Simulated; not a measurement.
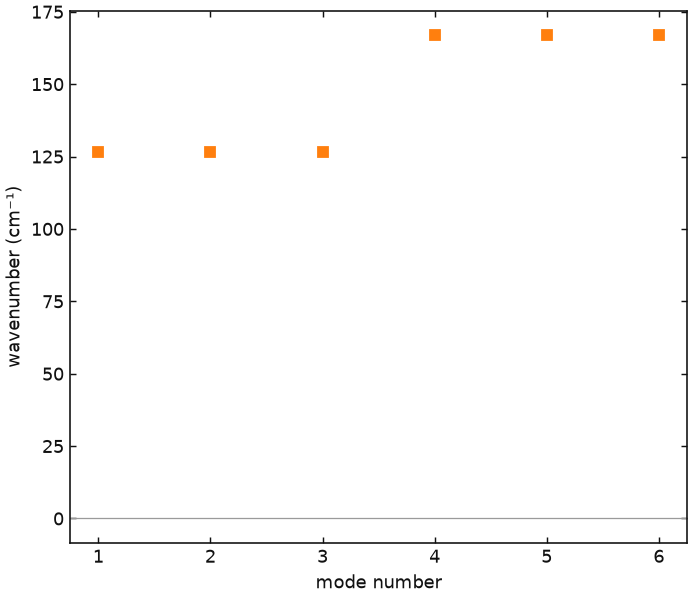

Plotted: zone-centre optical phonon frequencies (the three acoustic modes are left out) for K₂S, space group Fm-3m (No. 225) (cell built by us, not taken from a database).

The given structure:
```yaml
crystal:
  lattice:
    - [0.00000, 3.64510, 3.64510]
    - [3.64510, 0.00000, 3.64510]
    - [3.64510, 3.64510, 0.00000]
  atoms:
    - { symbol: S, position: [0.00000, 0.00000, 0.00000] }
    - { symbol: K, position: [0.25000, 0.25000, 0.25000] }
    - { symbol: K, position: [0.75000, 0.75000, 0.75000] }
```

How it was computed, with an electronic-structure code: harmonic phonon frequencies at the zone centre with atoms at rest in the given cell, without the long-range term of polar modes, the three translations left out, imaginary frequencies are negative; plane waves with PAW datasets, Γ-centred k mesh. Level: LDA, no spin polarisation.

```
      setting            value
  wave cutoff           420 eV
       k mesh            6×6×6
  occupations            fixed
     pressure         -0.9 GPa
phonon method  linear response
```

> What do the frequencies say about stability?

No frequency is imaginary, so the structure is stable to these displacements (zone-boundary modes weren't tested here).

> What is the highest frequency?

The highest mode lies at 167.0 cm⁻¹ (without the field of polar modes).

Run time: the LDA phonon run behind this took 2 min of wall time on one thread (processor not recorded). Launch command: `dft run input.yaml --threads 1 --pin off --max-ram 1228MiB --backend cpu --events-out ev --progress --plain --runs-dir out`. The program was a development build.
